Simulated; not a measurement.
**Mo: geometry relaxation**

Mo (slab, 5 atoms in the cell), computed with DFT, LDA, all-electron LAPW, scalar-relativistic, no spin polarisation.

It belongs to a series of runs on one base structure; here: atoms relaxed, LAPW.

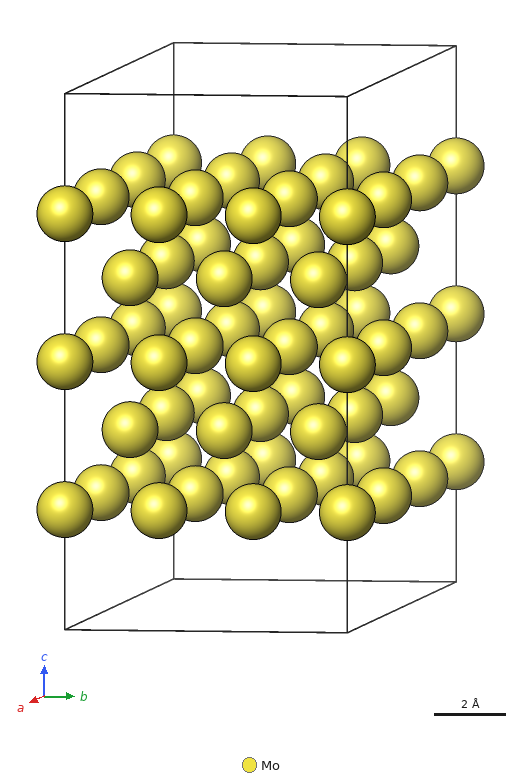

Fig. 1: The input geometry (spheres-only view of the 3 × 3 repeat of the cell, with the vacuum cut short, seen slightly off an axis). An atom can appear more than once, as a periodic image.

Results in brief

```json
{"quantity": "outcome", "value": "converged"}
{"quantity": "electrons in bands", "value": "150"}
{"quantity": "free energy", "value": "−550321.3646 eV"}
{"quantity": "Fermi energy", "value": "8.147 eV"}
{"quantity": "final volume", "value": "169.73 Å³"}
{"quantity": "largest force (length of the vector) at the end", "value": "0.006 eV/Å"}
{"quantity": "hardware", "value": "2 threads of Arm Neoverse V1, 24 GiB of memory available, shared host"}
{"quantity": "wall time", "value": "5.9 min (CPU time 12 min)"}
{"quantity": "peak memory", "value": "1.2 GiB"}
```

Input
```yaml
crystal:
  lattice:
    - [2.6943125793, 0.0, 0.0]
    - [-0.8981041931, 2.5402222606, 0.0]
    - [0.0, 0.0, 24.7996]
  atoms:
    - { symbol: Mo, position: [0.0, 0.0, 0.3262445383] }
    - { symbol: Mo, position: [0.5, 0.5, 0.4108297544] }
    - { symbol: Mo, position: [0.0, 0.0, 0.499999998] }
    - { symbol: Mo, position: [0.5, 0.5, 0.5891702487] }
    - { symbol: Mo, position: [0.0, 0.0, 0.6737554606] }
kpoints:
  mp_grid: { grid: [13, 13, 1] }
scf:
  occupations: { method: fermi_dirac, width: 0.05 }
hamiltonian:
  xc: lda
  pseudopotentials: { kind: all_electron, lapw: { basis_error: 0.001 } }
output:
  forces: true
  stress: true
  eigenvalues: true
relax:
  f_tol: 0.01
  max_steps: 12
efield:
  axis: 3
  amplitude: 0
  dipole_correction: true
```

Command:
```bash
dft run input.yaml --threads 2 --pin off --max-ram 4096MiB --backend cpu --events-out ev --progress --plain --runs-dir out
```

The program's output
```
The last accepted step is kept in [file] (removed where the run ends without a failure and the disk answers)
LAPW: plane waves up to 8.759 Å⁻¹, error target 1.0e-3 eV per atom; small_component_spin mean_spin; Mo in spheres of 1.267 Å, 30 of its electrons in bands, Dirac shells [] (how accurate: hamiltonian.pseudopotentials.lapw.basis_error, Limitations)
Engine: dft, aarch64-unknown-linux-gnu
Pseudopotentials: kind: all_electron
Pseudopotential: Mo, LAPW, valence charge 30, lapw/all_electron/scalar/gaussian/Mo, Koelling and Harmon's equation, gaussian nucleus
Functional definition: SPW92
  exchange = slater_x
  correlation = pw_c
Crystal: 5 atoms, lattice volume = 169.732 Å³
Basis set: ecut = 292.30244845197905 eV, 1959 PW (Γ), exchange–correlation at level 2
Bands: 90, of which v1, the nominal top of the filled ones, is band 75 counted from 1 (74 counted from 0)
Symmetry: 4 space group operations
k-points: 49 of 169
Non-local potential: Mo, projectors of the file, none
Initial density: superposition of atomic densities (neutral atoms: chi_scale 0, normalization atom)
Initial wavefunctions: plane waves of lowest kinetic energy (no species holds an atomic orbital)
Functional: x = slater, c = lda
iter 1 solved again at ethr=1.32e-2 eV; its pass at ethr=1.00e-1 eV (dr2=1.97e1 eV) is discarded
SCF iter   1: F=—  HF=-550325.308821 eV  |F-HF|=—  |Δ(HF+E_count)|=         —  Δρ=4.82e-2  dr2=1.98e1  ethr=1.32e-2  p=-0.000 e·Å  D=-2.75e-14 V/Å  ΔV_dip=0.00 eV  dr2_dipole=7.83e-13  V_vac-E_F(+/−)=6.58/6.58 eV  ⟨swp⟩=2.0  Hψ=27961  notcnv=0
efield: sawtooth ramp at fractional position 0.9500 (placed from the atoms, in the widest stretch of the axis that holds none; the zero of the levels goes with the place), width 0.1000; the density the first Hamiltonian is built on has a dipole p = -0.000 e·Å; the dipole correction subtracts the counter field D = -6.40e-13 V/Å, which shifts the + side's vacuum level by +0.00 eV against the − side's; the planar-averaged density in the ramp window peaks in size at 3.8e-6 e/Å³
preconditioner: auto → LDOS  [metal: Δε(μ)=0.011 eV  Ē_g=6.212 eV  σ=0.050 eV  W_gap=0.05  n_scr=48 (ndim 8)  ℏωp=15.6 eV  f_vac=0.522  D(μ)=4.96/eV (n_scr^D=18)  β→1.0]
SCF iter   2: F=—  HF=-550321.921499 eV  |F-HF|=—  |Δ(HF+E_count)|=    3.39e0  Δρ=1.98e-2  dr2=2.62e0  ethr=1.32e-2  p=-0.000 e·Å  D=-6.43e-8 V/Å  ΔV_dip=0.00 eV  dr2_dipole=5.31e-14  V_vac-E_F(+/−)=4.65/4.65 eV  ⟨swp⟩=3.0  Hψ=12275  notcnv=0
iter 3 solved again at ethr=1.29e-4 eV; its pass at ethr=1.75e-3 eV (dr2=1.94e-1 eV) is discarded
SCF iter   3: F=—  HF=-550321.441958 eV  |F-HF|=—  |Δ(HF+E_count)|=   4.80e-1  Δρ=6.42e-3  dr2=1.94e-1  ethr=1.29e-4  p=0.000 e·Å  D=5.82e-8 V/Å  ΔV_dip=-0.00 eV  dr2_dipole=9.43e-13  V_vac-E_F(+/−)=5.02/5.02 eV  ⟨swp⟩=2.0  Hψ=23729  notcnv=0
SCF iter   4: F=—  HF=-550321.366838 eV  |F-HF|=—  |Δ(HF+E_count)|=         —  Δρ=1.84e-3  dr2=6.83e-3  ethr=1.29e-4  p=-0.000 e·Å  D=-1.25e-8 V/Å  ΔV_dip=0.00 eV  dr2_dipole=3.12e-13  V_vac-E_F(+/−)=4.86/4.86 eV  ⟨swp⟩=3.0  Hψ=14438  notcnv=0
the basis was enlarged: its passes take 1.5 MiB over the memory plan, 2 of 2 planned eigensolver slots
SCF iter   5: F=—  HF=-550321.364936 eV  |F-HF|=—  |Δ(HF+E_count)|=   1.90e-3  Δρ=4.50e-4  dr2=7.28e-4  ethr=4.55e-6  p=-0.000 e·Å  D=-8.53e-9 V/Å  ΔV_dip=0.00 eV  dr2_dipole=1.04e-13  V_vac-E_F(+/−)=4.84/4.84 eV  ⟨swp⟩=3.0  Hψ=13872  notcnv=0
SCF iter   6: F=—  HF=-550321.364622 eV  |F-HF|=—  |Δ(HF+E_count)|=   3.15e-4  Δρ=1.04e-4  dr2=2.93e-5  ethr=4.85e-7  p=-0.000 e·Å  D=-3.71e-10 V/Å  ΔV_dip=0.00 eV  dr2_dipole=1.05e-15  V_vac-E_F(+/−)=4.83/4.83 eV  ⟨swp⟩=3.0  Hψ=13282  notcnv=0
SCF iter   7: F=—  HF=-550321.364622 eV  |F-HF|=—  |Δ(HF+E_count)|=   7.75e-7  Δρ=4.03e-5  dr2=5.03e-6  ethr=1.95e-8  p=0.000 e·Å  D=2.99e-9 V/Å  ΔV_dip=-0.00 eV  dr2_dipole=4.59e-16  V_vac-E_F(+/−)=4.82/4.82 eV  ⟨swp⟩=2.0  Hψ=13195  notcnv=0
SCF iter   8: F=-550321.364622 eV  HF=-550321.364623 eV  |F-HF|=9.94e-7  |Δ(HF+E_count)|=   5.50e-7  Δρ=9.97e-6  dr2=1.09e-6  ethr=3.35e-9  p=0.000 e·Å  D=5.67e-9 V/Å  ΔV_dip=-0.00 eV  dr2_dipole=2.19e-16  V_vac-E_F(+/−)=4.82/4.82 eV  ⟨swp⟩=3.0  Hψ=13877  notcnv=0
SCF 1 converged in 8 iterations: F = -550321.364622 eV  dr2 = 1.09e-6
relax step   1: F+E_penalty+E_count = -550321.36462199 eV  Δ(F+E_penalty+E_count) = +0.000e0 eV  max|allowed force component| = 6.173e-3 eV/Å  Δτ_max = 0.0000 Å  (8 SCF iters, dr2 threshold 2.50e-6 eV, accepted)
Initial density: handed on by an earlier stage of this run
Initial wavefunctions: those handed on with the density
iter 1 solved again at ethr=7.26e-10 eV; its pass at ethr=1.00e-1 eV (dr2=1.09e-6 eV) is discarded
SCF iter   1: F=—  HF=-550321.364623 eV  |F-HF|=—  |Δ(HF+E_count)|=         —  Δρ=9.85e-6  dr2=1.09e-6  ethr=7.26e-10  p=0.000 e·Å  D=5.67e-9 V/Å  ΔV_dip=-0.00 eV  dr2_dipole=2.16e-16  V_vac-E_F(+/−)=4.82/4.82 eV  ⟨swp⟩=2.0  Hψ=18486  notcnv=0
efield: sawtooth ramp at fractional position 0.9500 (handed on by an earlier solve), width 0.1000; the density the first Hamiltonian is built on has a dipole p = 0.000 e·Å; the dipole correction subtracts the counter field D = 5.65e-9 V/Å, which shifts the + side's vacuum level by -0.00 eV against the − side's; the planar-averaged density in the ramp window peaks in size at 1.2e-6 e/Å³
preconditioner: auto → LDOS  [metal: Δε(μ)=0.008 eV  Ē_g=5.628 eV  σ=0.050 eV  W_gap=0.04  n_scr=48 (ndim 8)  ℏωp=15.6 eV  f_vac=0.521  D(μ)=4.18/eV (n_scr^D=16)  β→1.0]
SCF iter   2: F=—  HF=-550321.364623 eV  |F-HF|=—  |Δ(HF+E_count)|=   7.86e-8  Δρ=6.09e-6  dr2=2.51e-7  ethr=7.26e-10  p=0.000 e·Å  D=5.98e-9 V/Å  ΔV_dip=-0.00 eV  dr2_dipole=4.96e-17  V_vac-E_F(+/−)=4.82/4.82 eV  ⟨swp⟩=3.0  Hψ=13683  notcnv=0
SCF iter   3: F=-550321.364623 eV  HF=-550321.364623 eV  |F-HF|=2.99e-8  |Δ(HF+E_count)|=   6.87e-8  Δρ=2.17e-6  dr2=4.93e-8  ethr=1.67e-10  p=0.000 e·Å  D=6.29e-9 V/Å  ΔV_dip=-0.00 eV  dr2_dipole=1.80e-18  V_vac-E_F(+/−)=4.82/4.82 eV  ⟨swp⟩=2.8  Hψ=13263  notcnv=0
SCF 2 converged in 3 iterations: F = -550321.364623 eV  dr2 = 4.93e-8
relax step   2: F+E_penalty+E_count = -550321.36462280 eV  Δ(F+E_penalty+E_count) = -8.106e-7 eV  max|allowed force component| = 5.741e-3 eV/Å  Δτ_max = 0.0000 Å  (3 SCF iters, accepted)
```

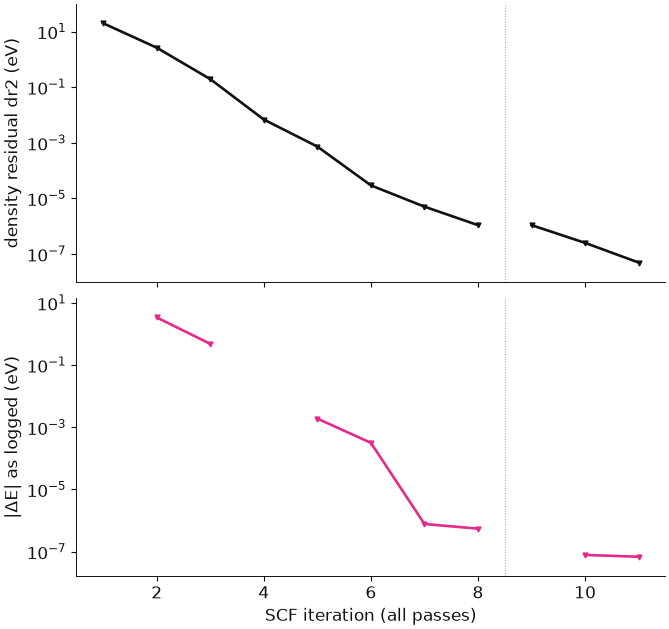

Fig. 2: Convergence of the self-consistent field: density residual dr2 and size of the energy change against the SCF iteration. The dotted lines part the SCF passes of the relaxation: geometry steps, rejected trials and re-solves on a re-selected basis. The passes take 8 and 3 iterations.

```
SCF converged after 3 iterations
Free energy (F): -550321.364623 eV
Harris-Foulkes:  -550321.364623 eV  (|F-HF|=2.99e-8)
Internal energy: -550321.329900 eV  (E = F + TS)
E sigma→0 (E₀):  -550321.347261 eV
Entropy (-TS):   -0.034723 eV (-6.945 meV/atom)
Fermi energy:    8.146634 eV
Dipole field:    D = 0.000000 V/Å  (p = 0.000000 e·Å, saw-weighted, corrected)
Work function:   Φ+ = 4.8151 eV   Φ− = 4.8151 eV
Levels:          The Fermi level and band energies are counted from a zero that moves with the ramp; work functions are not
--- Per-component energies (eV) ---
  E_band       = -22666.519965
  E_kinetic    = 570130.335136
  E_xc         = -16282.917736
  E_efield     = 0.000000  (sawtooth field / dipole correction)
  E_electrostatic = -1104168.747300  (all electrons and nuclei)
  E_smearing   = -0.034723  (= −TS)
  E_closure    = 0.000000  (closes the sum)
  E_atoms      = -550263.201634  (free atoms, spherical and without spin; not in F)
  Σ components = -550321.364623   (vs F -550321.364623, Δ=0.00e0)
  Basis errors (estimates in eV, not in F): energy 3.1e-4 per atom: plane waves 2.8e-4 (1.7e-4 summed), levels above the bands 9.4e-42, relativity 1.2e-8, radial functions 2.8e-5, core shells 1.4e-6; eigenvalues (radial functions only) 4.5e-7; not estimated: angular momenta, meshes, grids; target (lapw.basis_error) 1.0e-3; muffin-tin radii Mo 1.267 Å
--- Forces (eV/Å), atoms counted from 1 ---
  atom   1  Mo    -0.00000000     0.00000000    -0.00281199
  atom   2  Mo     0.00000000     0.00000000     0.00573912
  atom   3  Mo    -0.00000000     0.00000000     0.00000112
  atom   4  Mo     0.00000000     0.00000000    -0.00574094
  atom   5  Mo     0.00000000    -0.00000000     0.00281269
  max |Σ_I F_I| component: 4.68e-10 eV/Å
--- Stress (GPa, compression-positive) ---
       -2.606618       0.079402      -0.000000
        0.079402      -2.550473       0.000000
       -0.000000       0.000000       0.001160
  P = ⅓ Tr σ = -1.7186 GPa (-17.186 kbar)
--- Band table (eV; the first three rows and the last of 49) ---
  k-point 0: bands = ["-367.1195", "-367.1195", "-367.1190", "-367.1190", "-367.1133", "-367.1109", "-367.1109", "-367.1024", "-367.0925", "-366.9633", "-366.9633", "-366.9492", "-366.9492", "-366.9316", "-366.9316", "-209.7000", "-209.7000", "-209.6943", "-209.6943", "-209.6842", "-209.6835", "-209.6699", "-209.6699", "-209.6631", "-209.6631", "-209.6615", "-209.6615", "-209.6592", "-209.6489", "-209.6433", "-209.5294", "-209.5294", "-209.5181", "-209.5181", "-209.5059", "-209.5059", "-209.4921", "-209.4921", "-209.4815", "-209.4815", "-53.0401", "-52.9752", "-52.8330", "-52.6600", "-52.6521", "-27.7735", "-27.5087", "-26.9931", "-26.7538", "-26.6547", "-26.5104", "-26.4263", "-26.3271", "-26.3263", "-26.2905", "-26.2835", "-26.1778", "-26.1597", "-26.0673", "-26.0673", "1.0729", "1.9992", "2.6037", "2.9755", "3.0059", "4.5571", "4.8928", "5.6136", "6.3051", "6.4603", "6.5968", "6.7488", "6.7764", "6.8818", "7.2152", "7.7289", "8.6824", "9.2350", "9.4177", "9.4764", "9.6107", "9.6855", "9.7813", "9.8605", "9.9353", "10.0166", "10.1229", "10.3944", "10.5023", "11.4925"]
  k-point 1: bands = ["-367.1195", "-367.1195", "-367.1190", "-367.1190", "-367.1133", "-367.1109", "-367.1109", "-367.1024", "-367.0925", "-366.9633", "-366.9633", "-366.9492", "-366.9492", "-366.9316", "-366.9316", "-209.7000", "-209.7000", "-209.6943", "-209.6943", "-209.6842", "-209.6835", "-209.6699", "-209.6699", "-209.6631", "-209.6631", "-209.6615", "-209.6615", "-209.6592", "-209.6489", "-209.6433", "-209.5294", "-209.5294", "-209.5181", "-209.5181", "-209.5059", "-209.5059", "-209.4921", "-209.4921", "-209.4815", "-209.4815", "-53.0275", "-52.9642", "-52.8252", "-52.6533", "-52.6461", "-27.7491", "-27.5007", "-27.0290", "-26.7849", "-26.6495", "-26.5939", "-26.3797", "-26.3640", "-26.3634", "-26.3293", "-26.3173", "-26.2011", "-26.1866", "-26.0977", "-26.0970", "1.2712", "2.1878", "2.7937", "3.1729", "3.2010", "4.6154", "4.9347", "5.6374", "6.2148", "6.3172", "6.4917", "6.5774", "6.8496", "6.8826", "7.2267", "7.9607", "8.3202", "8.9260", "9.1381", "9.2297", "9.5346", "9.5471", "9.7290", "9.8935", "10.0288", "10.0516", "10.2911", "10.5631", "10.8526", "11.8056"]
  k-point 2: bands = ["-367.1195", "-367.1195", "-367.1190", "-367.1190", "-367.1133", "-367.1109", "-367.1109", "-367.1024", "-367.0925", "-366.9633", "-366.9633", "-366.9492", "-366.9492", "-366.9316", "-366.9316", "-209.7000", "-209.7000", "-209.6943", "-209.6943", "-209.6842", "-209.6836", "-209.6699", "-209.6699", "-209.6631", "-209.6631", "-209.6615", "-209.6615", "-209.6592", "-209.6489", "-209.6433", "-209.5294", "-209.5294", "-209.5181", "-209.5181", "-209.5059", "-209.5059", "-209.4921", "-209.4921", "-209.4815", "-209.4815", "-52.9918", "-52.9336", "-52.8042", "-52.6350", "-52.6295", "-27.6801", "-27.4864", "-27.1377", "-26.9023", "-26.7445", "-26.6623", "-26.4834", "-26.4714", "-26.4090", "-26.3946", "-26.3378", "-26.3086", "-26.2552", "-26.1295", "-26.1217", "1.8102", "2.6601", "3.2875", "3.6492", "3.6653", "4.7595", "5.0187", "5.6687", "5.8355", "6.0935", "6.2926", "6.3801", "6.4270", "7.2848", "7.5800", "7.6100", "8.0394", "8.6250", "9.0348", "9.0713", "9.2790", "9.4801", "9.7201", "9.8873", "10.0887", "10.3748", "10.7135", "10.7274", "11.0014", "12.4699"]
  k-point 48: bands = ["-367.1195", "-367.1195", "-367.1190", "-367.1190", "-367.1133", "-367.1109", "-367.1109", "-367.1024", "-367.0925", "-366.9633", "-366.9633", "-366.9492", "-366.9492", "-366.9316", "-366.9316", "-209.7000", "-209.7000", "-209.6943", "-209.6943", "-209.6842", "-209.6836", "-209.6699", "-209.6699", "-209.6631", "-209.6631", "-209.6615", "-209.6615", "-209.6592", "-209.6489", "-209.6433", "-209.5294", "-209.5294", "-209.5181", "-209.5181", "-209.5059", "-209.5059", "-209.4921", "-209.4921", "-209.4815", "-209.4815", "-52.7395", "-52.6937", "-52.5870", "-52.4210", "-52.4184", "-27.8310", "-27.7295", "-27.5187", "-27.3293", "-27.3190", "-27.2825", "-27.2778", "-27.2155", "-27.1157", "-26.9575", "-26.7471", "-26.6945", "-26.6680", "-26.4140", "-26.2795", "2.5124", "2.6380", "2.8153", "3.0109", "3.4464", "3.5703", "3.8229", "4.7975", "4.9330", "5.7359", "6.8206", "7.6159", "8.6539", "8.7902", "9.0895", "9.6682", "9.8984", "9.9753", "10.6449", "11.4457", "11.6595", "12.0884", "12.2970", "12.6425", "12.9698", "13.0253", "13.0283", "15.0400", "16.0088", "16.3552"]
--- Relaxed structure (2 steps of the walk, 2 accepted, 0 SCFs on fresh bases) ---
  F+E_penalty+E_count = -550321.36462280 eV   max|allowed force component| = 5.741e-3 eV/Å
  atoms:
    - { symbol: Mo, position: [0.0, 0.0, 0.3262445383] }
    - { symbol: Mo, position: [0.5, 0.5, 0.4108297544] }
    - { symbol: Mo, position: [0.0, 0.0, 0.499999998] }
    - { symbol: Mo, position: [0.5, 0.5, 0.5891702487] }
    - { symbol: Mo, position: [0.0, 0.0, 0.6737554605999999] }
```

Trajectory as extended XYZ (Å, eV, eV/Å), 2 frames, from step=1 to step=2
```
5
Lattice="2.6943 0.0000 0.0000 -0.8981 2.5402 0.0000 0.0000 0.0000 24.7996" Properties=species:S:1:pos:R:3:forces:R:3 step=1 energy=-550321.36462
Mo    0.0000    0.0000    8.0907    0.0000   0.0000  -0.0009
Mo    0.8981    1.2701   10.1884    0.0000   0.0000   0.0062
Mo    0.0000    0.0000   12.3998    0.0000   0.0000   0.0000
Mo    0.8981    1.2701   14.6112    0.0000   0.0000  -0.0062
Mo    0.0000    0.0000   16.7089    0.0000   0.0000   0.0009
5
Lattice="2.6943 0.0000 0.0000 -0.8981 2.5402 0.0000 0.0000 0.0000 24.7996" Properties=species:S:1:pos:R:3:forces:R:3 step=2 energy=-550321.36462
Mo    0.0000    0.0000    8.0907    0.0000   0.0000  -0.0028
Mo    0.8981    1.2701   10.1884    0.0000   0.0000   0.0057
Mo    0.0000    0.0000   12.3998    0.0000   0.0000   0.0000
Mo    0.8981    1.2701   14.6112    0.0000   0.0000  -0.0057
Mo    0.0000    0.0000   16.7089    0.0000   0.0000   0.0028
```
